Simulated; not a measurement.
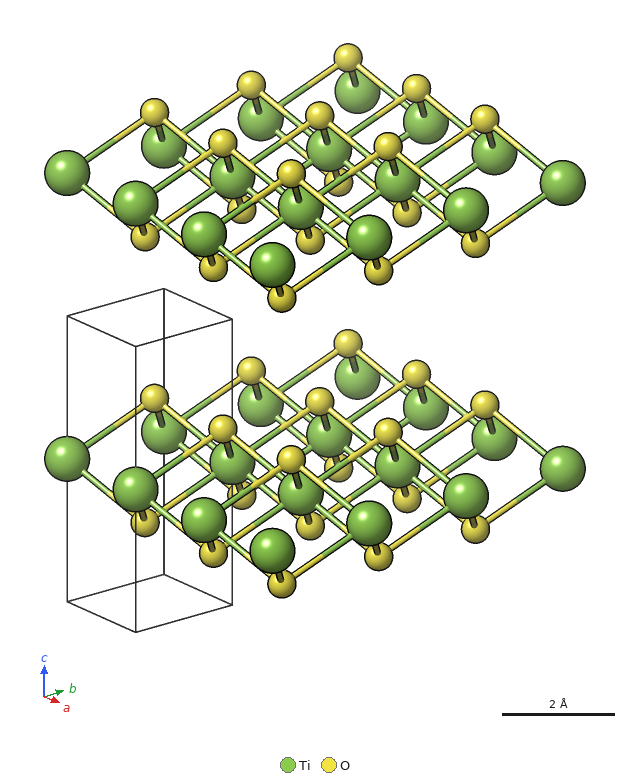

**Figure 1.** The starting structure (ball-and-stick view of the cell of the calculation, repeated 3 × 3 × 2, seen slightly off an axis). An atom can appear more than once, as a periodic image. Near neighbours in the periodic cell (some may lie outside the picture): Ti has 6 O at 1.98 Å; O has 3 Ti at 1.98 Å.

Run report: TiO₂, geometry relaxation (part 1 of 2)

- system: TiO₂ (P-3m1, 3 atoms in the cell)
- method: DFT PBE, scalar-relativistic, plane waves, PAW, no spin polarisation

The structure was made by a generator, so it may or may not be a known phase.

## The program's output
```
Engine: dft, x86_64-unknown-linux-gnu
Pseudopotentials: kind: paw
Pseudopotential: Ti, paw, valence charge 12, recommended cutoff 420 eV (normal), Ti.paw
Pseudopotential: O, paw, valence charge 6, recommended cutoff 420 eV (normal), O.paw
Functional definition: PBE
  parameter kappa = 0.804
  parameter beta = 0.06672455060314922
  exchange = pbe_x(kappa = kappa, mu = beta*pi^2/3)
  correlation = pbe_c(beta = beta)
Crystal: 3 atoms, lattice volume = 40.697 Å³
Basis set: ecut = 420 eV, 761 PW (Γ), exchange–correlation on 40×40×72 points (8 copies of the dense FFT grid, shifted against one another)
Bands: 16, of which v1, the nominal top of the filled ones, is band 12 counted from 1 (11 counted from 0)
Symmetry: 12 space group operations
Space group: P-3m1 (ITA 164), of the structure as read, at distance tolerance 3.4e-5 Å
k-points: 69 of 576
Non-local potential: Ti, projectors of the file, l = 0: 3, l = 1: 2, l = 2: 3, l = 3: 1
Non-local potential: O, projectors of the file, l = 0: 2, l = 1: 2, l = 2: 1
PAW form: soft (Blöchl's): semilocal exchange-correlation on the pseudo side does not see the compensation charge
PAW one-centre angular grid: Ti, 590 points (default); XC on 64 Gauss nodes
PAW one-centre angular grid: O, 110 points (default); XC on 64 Gauss nodes
Initial density: superposition of atomic densities (neutral atoms: chi_scale 0, normalization atom), corrected by the library's trained network
Initial wavefunctions: pseudopotential atomic-orbital guess
Functional: x = pbe(κ = 0.804, μ = 0.2195149727645171), c = pbe(β = 0.06672455060314922)
SCF iter   1: F=—  HF=-3638.320341 eV  |F-HF|=—  |Δ(HF+E_count)|=         —  Δρ=3.96e-3  dr2=2.12e-3  ethr=1.77e-3  ⟨swp⟩=5.8  Hψ=5787  notcnv=0
preconditioner: auto → none  [insulator: Δε(μ)=2.658 eV  Ē_g=9.950 eV  σ=0.020 eV  W_gap=1.00  n_scr=10 (ndim 8)  ℏωp=23.3 eV  f_vac=0.241  D(μ)=0.00/eV (n_scr^D=0)  ε∞_Penn≈6.5]
SCF iter   2: F=—  HF=-3638.320796 eV  |F-HF|=—  |Δ(HF+E_count)|=   4.55e-4  Δρ=2.40e-3  dr2=1.53e-3  ethr=8.82e-6  ⟨swp⟩=2.5  Hψ=2316  notcnv=0
SCF iter   3: F=—  HF=-3638.321040 eV  |F-HF|=—  |Δ(HF+E_count)|=   2.44e-4  Δρ=2.27e-3  dr2=2.04e-3  ethr=6.39e-6  ⟨swp⟩=2.3  Hψ=1993  notcnv=0
SCF iter   4: F=—  HF=-3638.320786 eV  |F-HF|=—  |Δ(HF+E_count)|=   2.54e-4  Δρ=1.92e-4  dr2=4.14e-6  ethr=6.39e-6  ⟨swp⟩=2.0  Hψ=1719  notcnv=0
SCF iter   5: F=—  HF=-3638.320836 eV  |F-HF|=—  |Δ(HF+E_count)|=   4.99e-5  Δρ=6.77e-5  dr2=6.74e-7  ethr=1.72e-8  ⟨swp⟩=2.6  Hψ=1865  notcnv=0
SCF iter   6: F=-3638.320837 eV  HF=-3638.320837 eV  |F-HF|=5.52e-9  |Δ(HF+E_count)|=   1.16e-6  Δρ=7.09e-6  dr2=1.88e-8  ethr=4.17e-10  ⟨swp⟩=3.4  Hψ=4693  notcnv=0
SCF 1 converged in 6 iterations: F = -3638.320837 eV  dr2 = 1.88e-8
  greatest PAW one-centre occupation: 0.999 electrons in one spin orbital (limit 2), on the Ti atom at site 0 (counted from 0), in its partial waves of l = 0
relax step   1: F+E_penalty+E_count = -3638.32083710 eV  Δ(F+E_penalty+E_count) = +0.000e0 eV  max|allowed force component| = 1.192e-3 eV/Å  Δτ_max = 0.0000 Å  P = +0.081 GPa  Ω = 40.697 Å³  (6 SCF iters, dr2 threshold 1.00e-7 eV, accepted)
Crystal: 3 atoms, lattice volume = 40.904 Å³
Initial density: handed on by an earlier stage of this run
Initial wavefunctions: those handed on with the density
iter 1 solved again at ethr=4.76e-7 eV; its pass at ethr=3.10e-3 eV (dr2=1.14e-4 eV) is discarded
SCF iter   1: F=—  HF=-3638.320269 eV  |F-HF|=—  |Δ(HF+E_count)|=         —  Δρ=4.18e-4  dr2=8.42e-5  ethr=4.76e-7  ⟨swp⟩=3.3  Hψ=8066  notcnv=0
preconditioner: auto → none  [insulator: Δε(μ)=2.635 eV  Ē_g=9.941 eV  σ=0.020 eV  W_gap=1.00  n_scr=10 (ndim 8)  ℏωp=23.2 eV  f_vac=0.243  D(μ)=0.00/eV (n_scr^D=0)  ε∞_Penn≈6.5]
SCF iter   2: F=—  HF=-3638.320305 eV  |F-HF|=—  |Δ(HF+E_count)|=   3.62e-5  Δρ=2.32e-4  dr2=1.04e-5  ethr=3.51e-7  ⟨swp⟩=2.0  Hψ=1562  notcnv=0
SCF iter   3: F=—  HF=-3638.320310 eV  |F-HF|=—  |Δ(HF+E_count)|=   4.73e-6  Δρ=1.51e-4  dr2=1.01e-5  ethr=4.33e-8  ⟨swp⟩=2.1  Hψ=1533  notcnv=0
SCF iter   4: F=—  HF=-3638.320310 eV  |F-HF|=—  |Δ(HF+E_count)|=   1.16e-8  Δρ=1.21e-4  dr2=5.73e-6  ethr=4.21e-8  ⟨swp⟩=2.0  Hψ=1538  notcnv=0
SCF iter   5: F=—  HF=-3638.320309 eV  |F-HF|=—  |Δ(HF+E_count)|=   5.33e-7  Δρ=5.25e-5  dr2=1.05e-6  ethr=2.39e-8  ⟨swp⟩=1.6  Hψ=1147  notcnv=0
SCF iter   6: F=-3638.320309 eV  HF=-3638.320309 eV  |F-HF|=2.26e-8  |Δ(HF+E_count)|=   8.25e-8  Δρ=9.04e-6  dr2=3.12e-8  ethr=6.76e-10  ⟨swp⟩=3.9  Hψ=4267  notcnv=0
SCF 2 converged in 6 iterations: F = -3638.320309 eV  dr2 = 3.12e-8
[... from here on the iterations of each SCF are left out, up to the last one ...]
relax step   2: F+E_penalty+E_count = -3638.32030890 eV  Δ(F+E_penalty+E_count) = +5.282e-4 eV  max|allowed force component| = 5.548e-4 eV/Å  Δτ_max = 0.0048 Å  P = +0.041 GPa  Ω = 40.904 Å³  energy of the carried Pulay correction = -7.892e-4 eV  (6 SCF iters, dr2 threshold 1.62e-7 eV, accepted)
Crystal: 3 atoms, lattice volume = 41.215 Å³
Basis set: ecut = 420 eV, 785 PW (Γ), exchange–correlation on 40×40×72 points (8 copies of the dense FFT grid, shifted against one another)
preconditioner: auto → none  [insulator: Δε(μ)=2.641 eV  Ē_g=9.942 eV  σ=0.020 eV  W_gap=1.00  n_scr=10 (ndim 8)  ℏωp=23.1 eV  f_vac=0.252  D(μ)=0.00/eV (n_scr^D=0)  ε∞_Penn≈6.4]
SCF 3 converged in 7 iterations: F = -3638.319279 eV  dr2 = 5.04e-10
relax step   3: F+E_penalty+E_count = -3638.31927939 eV  Δ(F+E_penalty+E_count) = +1.030e-3 eV  max|allowed force component| = 7.078e-4 eV/Å  Δτ_max = 0.0073 Å  P = +0.002 GPa  Ω = 41.215 Å³  energy of the carried Pulay correction = -1.965e-3 eV  (7 SCF iters, dr2 threshold 5.81e-8 eV, accepted)
Initial wavefunctions: pseudopotential atomic-orbital guess (no wavefunctions were taken with the density)
preconditioner: auto → none  [insulator: Δε(μ)=2.640 eV  Ē_g=9.942 eV  σ=0.020 eV  W_gap=1.00  n_scr=10 (ndim 8)  ℏωp=23.1 eV  f_vac=0.251  D(μ)=0.00/eV (n_scr^D=0)  ε∞_Penn≈6.4]
SCF 4 converged in 7 iterations: F = -3638.321495 eV  dr2 = 1.72e-12
relax step   4: F+E_penalty+E_count = -3638.32149533 eV  Δ(F+E_penalty+E_count) = -2.216e-3 eV  max|allowed force component| = 7.666e-4 eV/Å  Δτ_max = 0.0000 Å  P = +0.096 GPa  Ω = 41.215 Å³  stress off target by 1.79e-1 GPa  SCF on the basis re-selected at this cell (its energy is not comparable with the rows above)  (7 SCF iters)
basis re-selected at this cell: Δ(F+E_penalty+E_count) = -2.216e-3 eV, ΔP = +0.094 GPa vs the last step (what re-selecting the basis moved, of the pressure what is left beyond the Pulay correction that the steps carried, after the strain that the cell walked since its last selection, with what the two solves' SCF thresholds leave and, on support functions, any second-order correction that the steps lacked; it is no measure of the basis error at this ecutwfc). This SCF's stress stands 1.79e-1 GPa from its target on what of the cell is left free (relax.cell.stress_tol is 5.00e-2 GPa) and its largest allowed force component is 7.67e-4 eV/Å (relax.f_tol is 1.00e-2 eV/Å): not within both, so this SCF does not close the relaxation
Crystal: 3 atoms, lattice volume = 41.577 Å³
preconditioner: auto → none  [insulator: Δε(μ)=2.648 eV  Ē_g=9.943 eV  σ=0.020 eV  W_gap=1.00  n_scr=10 (ndim 8)  ℏωp=23.0 eV  f_vac=0.259  D(μ)=0.00/eV (n_scr^D=0)  ε∞_Penn≈6.4]
SCF 5 converged in 6 iterations: F = -3638.320352 eV  dr2 = 7.62e-9
relax step   5: F+E_penalty+E_count = -3638.32035229 eV  Δ(F+E_penalty+E_count) = +1.143e-3 eV  max|allowed force component| = 4.851e-3 eV/Å  Δτ_max = 0.0084 Å  P = +0.031 GPa  Ω = 41.577 Å³  energy of the carried Pulay correction = -1.359e-3 eV  (6 SCF iters, dr2 threshold 8.04e-8 eV, accepted)
Crystal: 3 atoms, lattice volume = 41.613 Å³
preconditioner: auto → none  [insulator: Δε(μ)=2.646 eV  Ē_g=9.941 eV  σ=0.020 eV  W_gap=1.00  n_scr=10 (ndim 8)  ℏωp=23.0 eV  f_vac=0.257  D(μ)=0.00/eV (n_scr^D=0)  ε∞_Penn≈6.4]
SCF 6 converged in 5 iterations: F = -3638.320219 eV  dr2 = 6.07e-10
relax step   6: F+E_penalty+E_count = -3638.32021899 eV  Δ(F+E_penalty+E_count) = +1.333e-4 eV  max|allowed force component| = 1.678e-6 eV/Å  Δτ_max = 0.0006 Å  P = +0.008 GPa  Ω = 41.613 Å³  energy of the carried Pulay correction = -1.496e-3 eV  (5 SCF iters, dr2 threshold 7.06e-9 eV, accepted)
preconditioner: auto → none  [insulator: Δε(μ)=2.647 eV  Ē_g=9.941 eV  σ=0.020 eV  W_gap=1.00  n_scr=10 (ndim 8)  ℏωp=23.0 eV  f_vac=0.257  D(μ)=0.00/eV (n_scr^D=0)  ε∞_Penn≈6.4]
SCF 7 converged in 6 iterations: F = -3638.321849 eV  dr2 = 2.07e-11
relax step   7: F+E_penalty+E_count = -3638.32184871 eV  Δ(F+E_penalty+E_count) = -1.630e-3 eV  max|allowed force component| = 1.087e-5 eV/Å  Δτ_max = 0.0000 Å  P = +0.076 GPa  Ω = 41.613 Å³  stress off target by 1.26e-1 GPa  SCF on the basis re-selected at this cell (its energy is not comparable with the rows above)  (6 SCF iters)
basis re-selected at this cell: Δ(F+E_penalty+E_count) = -1.630e-3 eV, ΔP = +0.068 GPa vs the last step (what re-selecting the basis moved, of the pressure what is left beyond the Pulay correction that the steps carried, after the strain that the cell walked since its last selection, with what the two solves' SCF thresholds leave and, on support functions, any second-order correction that the steps lacked; it is no measure of the basis error at this ecutwfc). This SCF's stress stands 1.26e-1 GPa from its target on what of the cell is left free (relax.cell.stress_tol is 5.00e-2 GPa) and its largest allowed force component is 1.09e-5 eV/Å (relax.f_tol is 1.00e-2 eV/Å): not within both, so this SCF does not close the relaxation
Crystal: 3 atoms, lattice volume = 41.915 Å³
Basis set: ecut = 420 eV, 823 PW (Γ), exchange–correlation on 40×40×72 points (8 copies of the dense FFT grid, shifted against one another)
preconditioner: auto → none  [insulator: Δε(μ)=2.652 eV  Ē_g=9.940 eV  σ=0.020 eV  W_gap=1.00  n_scr=10 (ndim 8)  ℏωp=22.9 eV  f_vac=0.262  D(μ)=0.00/eV (n_scr^D=0)  ε∞_Penn≈6.3]
SCF 8 converged in 5 iterations: F = -3638.320854 eV  dr2 = 3.29e-8
relax step   8: F+E_penalty+E_count = -3638.32085431 eV  Δ(F+E_penalty+E_count) = +9.944e-4 eV  max|allowed force component| = 2.297e-3 eV/Å  Δτ_max = 0.0068 Å  P = +0.015 GPa  Ω = 41.915 Å³  energy of the carried Pulay correction = -1.139e-3 eV  (5 SCF iters, dr2 threshold 3.95e-8 eV, accepted)
Crystal: 3 atoms, lattice volume = 42.005 Å³
preconditioner: auto → none  [insulator: Δε(μ)=2.651 eV  Ē_g=9.940 eV  σ=0.020 eV  W_gap=1.00  n_scr=10 (ndim 8)  ℏωp=22.9 eV  f_vac=0.264  D(μ)=0.00/eV (n_scr^D=0)  ε∞_Penn≈6.3]
SCF 9 converged in 7 iterations: F = -3638.320516 eV  dr2 = 2.11e-11
relax step   9: F+E_penalty+E_count = -3638.32051596 eV  Δ(F+E_penalty+E_count) = +3.383e-4 eV  max|allowed force component| = 4.246e-5 eV/Å  Δτ_max = 0.0019 Å  P = +0.003 GPa  Ω = 42.005 Å³  energy of the carried Pulay correction = -1.487e-3 eV  (7 SCF iters, accepted)
Basis set: ecut = 420 eV, 823 PW (Γ), exchange–correlation on 40×40×80 points (8 copies of the dense FFT grid, shifted against one another)
preconditioner: auto → none  [insulator: Δε(μ)=2.651 eV  Ē_g=9.940 eV  σ=0.020 eV  W_gap=1.00  n_scr=10 (ndim 8)  ℏωp=22.9 eV  f_vac=0.262  D(μ)=0.00/eV (n_scr^D=0)  ε∞_Penn≈6.3]
SCF 10 converged in 7 iterations: F = -3638.322004 eV  dr2 = 2.46e-12
relax step  10: F+E_penalty+E_count = -3638.32200386 eV  Δ(F+E_penalty+E_count) = -1.488e-3 eV  max|allowed force component| = 8.376e-5 eV/Å  Δτ_max = 0.0000 Å  P = +0.033 GPa  Ω = 42.005 Å³  stress off target by 8.17e-2 GPa  SCF on the basis re-selected at this cell (its energy is not comparable with the rows above)  (7 SCF iters)
basis re-selected at this cell: Δ(F+E_penalty+E_count) = -1.488e-3 eV, ΔP = +0.030 GPa vs the last step (what re-selecting the basis moved, of the pressure what is left beyond the Pulay correction that the steps carried, after the strain that the cell walked since its last selection, with what the two solves' SCF thresholds leave and, on support functions, any second-order correction that the steps lacked; it is no measure of the basis error at this ecutwfc). The dense FFT grid was sized anew with the basis: this SCF ran on 20×20×40 points, the steps before it on 20×20×36, so part of this shift can come from that change (see relax.cell in the input reference). This SCF's stress stands 8.17e-2 GPa from its target on what of the cell is left free (relax.cell.stress_tol is 5.00e-2 GPa) and its largest allowed force component is 8.38e-5 eV/Å (relax.f_tol is 1.00e-2 eV/Å): not within both, so this SCF does not close the relaxation
Crystal: 3 atoms, lattice volume = 42.260 Å³
preconditioner: auto → none  [insulator: Δε(μ)=2.656 eV  Ē_g=9.940 eV  σ=0.020 eV  W_gap=1.00  n_scr=10 (ndim 8)  ℏωp=22.8 eV  f_vac=0.266  D(μ)=0.00/eV (n_scr^D=0)  ε∞_Penn≈6.3]
SCF 11 converged in 6 iterations: F = -3638.321124 eV  dr2 = 4.26e-9
relax step  11: F+E_penalty+E_count = -3638.32112389 eV  Δ(F+E_penalty+E_count) = +8.800e-4 eV  max|allowed force component| = 1.403e-3 eV/Å  Δτ_max = 0.0057 Å  P = +0.017 GPa  Ω = 42.260 Å³  energy of the carried Pulay correction = -9.578e-4 eV  (6 SCF iters, dr2 threshold 1.67e-8 eV, accepted)
preconditioner: auto → none  [insulator: Δε(μ)=2.655 eV  Ē_g=9.940 eV  σ=0.020 eV  W_gap=1.00  n_scr=10 (ndim 8)  ℏωp=22.8 eV  f_vac=0.265  D(μ)=0.00/eV (n_scr^D=0)  ε∞_Penn≈6.3]
SCF 12 converged in 6 iterations: F = -3638.322228 eV  dr2 = 7.41e-12
relax step  12: F+E_penalty+E_count = -3638.32222817 eV  Δ(F+E_penalty+E_count) = -1.104e-3 eV  max|allowed force component| = 1.537e-3 eV/Å  Δτ_max = 0.0000 Å  P = +0.028 GPa  Ω = 42.260 Å³  stress off target by 7.12e-2 GPa  SCF on the basis re-selected at this cell (its energy is not comparable with the rows above)  (6 SCF iters)
basis re-selected at this cell: Δ(F+E_penalty+E_count) = -1.104e-3 eV, ΔP = +0.011 GPa vs the last step (what re-selecting the basis moved, of the pressure what is left beyond the Pulay correction that the steps carried, after the strain that the cell walked since its last selection, with what the two solves' SCF thresholds leave and, on support functions, any second-order correction that the steps lacked; it is no measure of the basis error at this ecutwfc). This SCF's stress stands 7.12e-2 GPa from its target on what of the cell is left free (relax.cell.stress_tol is 5.00e-2 GPa) and its largest allowed force component is 1.54e-3 eV/Å (relax.f_tol is 1.00e-2 eV/Å): not within both, so this SCF does not close the relaxation
Crystal: 3 atoms, lattice volume = 42.486 Å³
preconditioner: auto → none  [insulator: Δε(μ)=2.659 eV  Ē_g=9.940 eV  σ=0.020 eV  W_gap=1.00  n_scr=10 (ndim 8)  ℏωp=22.8 eV  f_vac=0.270  D(μ)=0.00/eV (n_scr^D=0)  ε∞_Penn≈6.3]
SCF 13 converged in 7 iterations: F = -3638.321438 eV  dr2 = 8.89e-11
relax step  13: F+E_penalty+E_count = -3638.32143791 eV  Δ(F+E_penalty+E_count) = +7.903e-4 eV  max|allowed force component| = 1.135e-3 eV/Å  Δτ_max = 0.0049 Å  P = +0.011 GPa  Ω = 42.486 Å³  energy of the carried Pulay correction = -8.366e-4 eV  (7 SCF iters, dr2 threshold 1.27e-8 eV, accepted)
preconditioner: auto → none  [insulator: Δε(μ)=2.658 eV  Ē_g=9.939 eV  σ=0.020 eV  W_gap=1.00  n_scr=10 (ndim 8)  ℏωp=22.8 eV  f_vac=0.269  D(μ)=0.00/eV (n_scr^D=0)  ε∞_Penn≈6.3]
SCF 14 converged in 6 iterations: F = -3638.322335 eV  dr2 = 8.75e-12
relax step  14: F+E_penalty+E_count = -3638.32233516 eV  Δ(F+E_penalty+E_count) = -8.972e-4 eV  max|allowed force component| = 1.131e-3 eV/Å  Δτ_max = 0.0000 Å  P = +0.018 GPa  Ω = 42.486 Å³  stress off target by 5.07e-2 GPa  SCF on the basis re-selected at this cell (its energy is not comparable with the rows above)  (6 SCF iters)
basis re-selected at this cell: Δ(F+E_penalty+E_count) = -8.972e-4 eV, ΔP = +0.007 GPa vs the last step (what re-selecting the basis moved, of the pressure what is left beyond the Pulay correction that the steps carried, after the strain that the cell walked since its last selection, with what the two solves' SCF thresholds leave and, on support functions, any second-order correction that the steps lacked; it is no measure of the basis error at this ecutwfc). This SCF's stress stands 5.07e-2 GPa from its target on what of the cell is left free (relax.cell.stress_tol is 5.00e-2 GPa) and its largest allowed force component is 1.13e-3 eV/Å (relax.f_tol is 1.00e-2 eV/Å): not within both, so this SCF does not close the relaxation
Crystal: 3 atoms, lattice volume = 42.661 Å³
preconditioner: auto → none  [insulator: Δε(μ)=2.661 eV  Ē_g=9.939 eV  σ=0.020 eV  W_gap=1.00  n_scr=10 (ndim 8)  ℏωp=22.7 eV  f_vac=0.273  D(μ)=0.00/eV (n_scr^D=0)  ε∞_Penn≈6.2]
SCF 15 converged in 7 iterations: F = -3638.321722 eV  dr2 = 5.96e-11
relax step  15: F+E_penalty+E_count = -3638.32172170 eV  Δ(F+E_penalty+E_count) = +6.135e-4 eV  max|allowed force component| = 8.830e-4 eV/Å  Δτ_max = 0.0037 Å  P = +0.006 GPa  Ω = 42.661 Å³  energy of the carried Pulay correction = -6.380e-4 eV  (7 SCF iters, dr2 threshold 6.44e-9 eV, accepted)
iter 1 solved again at ethr=1.88e-8 eV; its pass at ethr=3.10e-3 eV (dr2=4.52e-6 eV) is discarded
SCF iter   1: F=—  HF=-3638.322106 eV  |F-HF|=—  |Δ(HF+E_count)|=         —  Δρ=1.14e-4  dr2=2.02e-7  ethr=1.88e-8  ⟨swp⟩=4.2  Hψ=9506  notcnv=0
preconditioner: auto → none  [insulator: Δε(μ)=2.660 eV  Ē_g=9.939 eV  σ=0.020 eV  W_gap=1.00  n_scr=10 (ndim 8)  ℏωp=22.7 eV  f_vac=0.273  D(μ)=0.00/eV (n_scr^D=0)  ε∞_Penn≈6.2]
SCF iter   2: F=—  HF=-3638.322272 eV  |F-HF|=—  |Δ(HF+E_count)|=   1.67e-4  Δρ=5.78e-5  dr2=1.27e-7  ethr=8.43e-10  ⟨swp⟩=2.0  Hψ=1656  notcnv=0
SCF iter   3: F=—  HF=-3638.322328 eV  |F-HF|=—  |Δ(HF+E_count)|=   5.61e-5  Δρ=3.51e-5  dr2=2.80e-7  ethr=5.27e-10  ⟨swp⟩=2.0  Hψ=1659  notcnv=0  recentre
SCF iter   4: F=—  HF=-3638.322342 eV  |F-HF|=—  |Δ(HF+E_count)|=   1.39e-5  Δρ=6.54e-6  dr2=1.98e-9  ethr=5.27e-10  ⟨swp⟩=2.0  Hψ=1556  notcnv=0
SCF iter   5: F=—  HF=-3638.322343 eV  |F-HF|=—  |Δ(HF+E_count)|=   8.57e-7  Δρ=7.11e-7  dr2=4.30e-11  ethr=8.27e-12  ⟨swp⟩=2.1  Hψ=1664  notcnv=0
SCF iter   6: F=-3638.322343 eV  HF=-3638.322343 eV  |F-HF|=2.77e-11  |Δ(HF+E_count)|=   4.28e-9  Δρ=1.23e-7  dr2=4.03e-12  ethr=1.00e-12  ⟨swp⟩=7.1  Hψ=5427  notcnv=0
SCF 16 converged in 6 iterations: F = -3638.322343 eV  dr2 = 4.03e-12
relax step  16: F+E_penalty+E_count = -3638.32234315 eV  Δ(F+E_penalty+E_count) = -6.215e-4 eV  max|allowed force component| = 8.373e-4 eV/Å  Δτ_max = 0.0000 Å  P = +0.011 GPa  Ω = 42.661 Å³  stress off target by 3.52e-2 GPa  SCF on the basis re-selected at this cell (its energy is not comparable with the rows above)  (6 SCF iters)
```

A run of the PBE cell relaxation behind this (3 atoms in its input) took 89 s of wall time on one thread of Intel Xeon Platinum 8259CL (Skylake/Cascade Lake), with a peak memory of 0.41 GiB. The command was `dft run input.yaml --threads 1 --pin off --max-ram 2560MiB --backend cpu --events-out ev --progress --plain --runs-dir out`. The host was shared, and the program was a development build.
